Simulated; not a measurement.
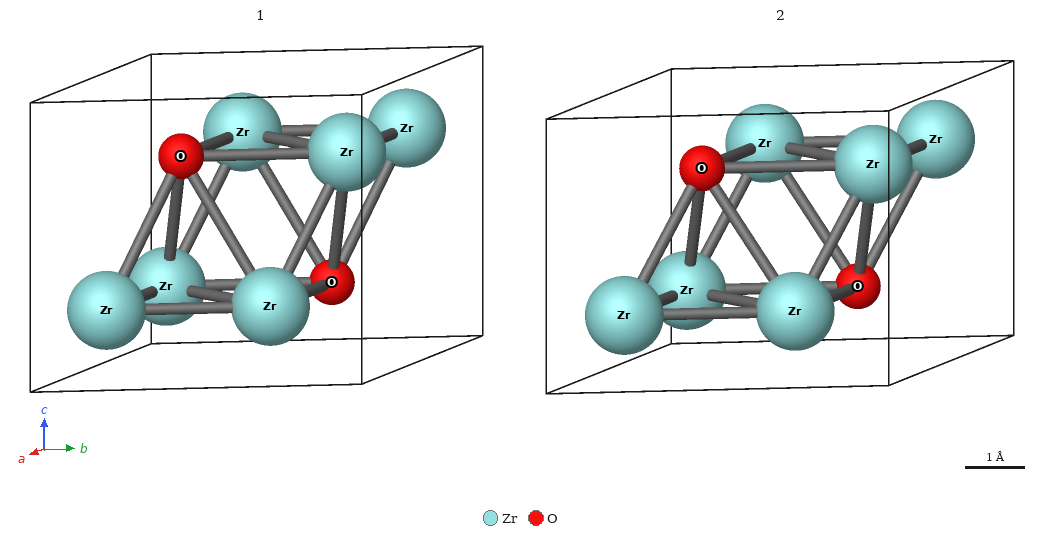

Two geometries of crystalline Zr3O (built on the Ni3Sn (D0 type) (coarse preliminary run), drawn at one scale. One is the start of a relaxation, the other its converged end. Style: ball-and-stick. Shown: the cell of the calculation, slightly off an axis.

The calculation used DFT r2SCAN, scalar-relativistic, plane waves, PAW. Set-up: plane-wave cutoff 500 eV; k-point mesh 3 × 3 × 4; occupations gaussian; smearing width 0.1 eV; no spin polarisation; cell and atoms relaxed; force threshold 0.04 eV/Å; at most 70 steps.

Which geometry has the lower energy?

Structure 1 is the relaxed one. Case: Ni3Sn (D0_19) type (P6_3/mmc, No. 194). The largest moves relative to the cell, 0.014 Å, are those of Zr atoms. O stays in place. Cell: a = b 5.931 → 5.741 Å (−3.2 %), c 4.760 → 5.017 Å (+5.4 %). Volume −1.3 %. Among the contacts that change: Zr–Zr 2.959 → 2.841 Å, O–Zr 2.965 → 2.870 Å, Zr–Zr 2.934 → 3.016 Å, Zr–Zr 2.971 → 2.900 Å. The space group stays P6_3/mmc (No. 194). Over 4 accepted moves (6 points after the start) the energy falls by 29.1 meV per atom. The largest force component goes from 0.71 to 0.01 eV/Å. The pressure goes from −0.91 to 0.03 GPa. The line search rejected the trial step at point 1 of the run, counted from 0. The SCF was repeated once at an unchanged geometry on a basis and grid sized afresh for the cell, which shifted the energy by less than 0.05 meV per atom at most. Cost: 97 s on 1 thread of Arm Neoverse V1 (shared host), peak memory 0.78 GiB.
